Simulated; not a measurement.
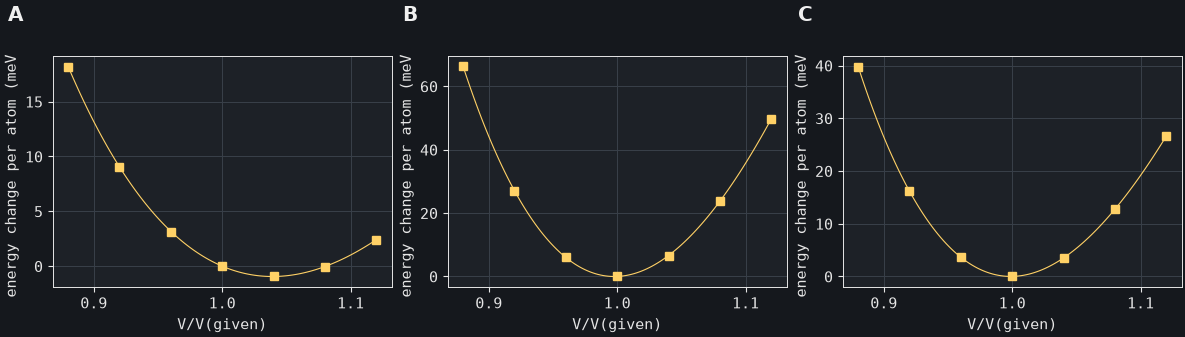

Each panel shows the energy change per atom against V/V(given) for one of these solids: Lu, P6/mmm (No. 191), 29.7 Å³/atom; Mg, Fm-3m (No. 225), 23.7 Å³/atom; Yb, Fd-3m (No. 227), 98.7 Å³/atom.

Computed with an electronic-structure code: plane-wave DFT, scalar-relativistic PAW made under PBE with cores redone for the functional, no dispersion; the given relaxed cell is scaled uniformly, energy at zero smearing counts from the unscaled cell, pressure at the given Fermi-Dirac smearing is positive in compression. Level: BLYP, no spin polarisation.

Match the panels to the solids.

Answer. A is Yb (energy change per atom from −0.93 meV to 18.20 meV, V0 102.5 Å³/atom, B0 1.95 GPa); B is Lu (energy change per atom from 0.00 meV to 66.27 meV, V0 29.66 Å³/atom, B0 42.6 GPa); C is Mg (energy change per atom from 0.00 meV to 39.82 meV, V0 23.69 Å³/atom, B0 30.2 GPa).

Run times: 21 timed runs behind this (BLYP equation of state) took 0.56 to 13 s of wall time each (median 3 s), on 2 threads of Arm Neoverse V1 (where recorded). Some hosts were shared, so the times are rough. The program was a development build.
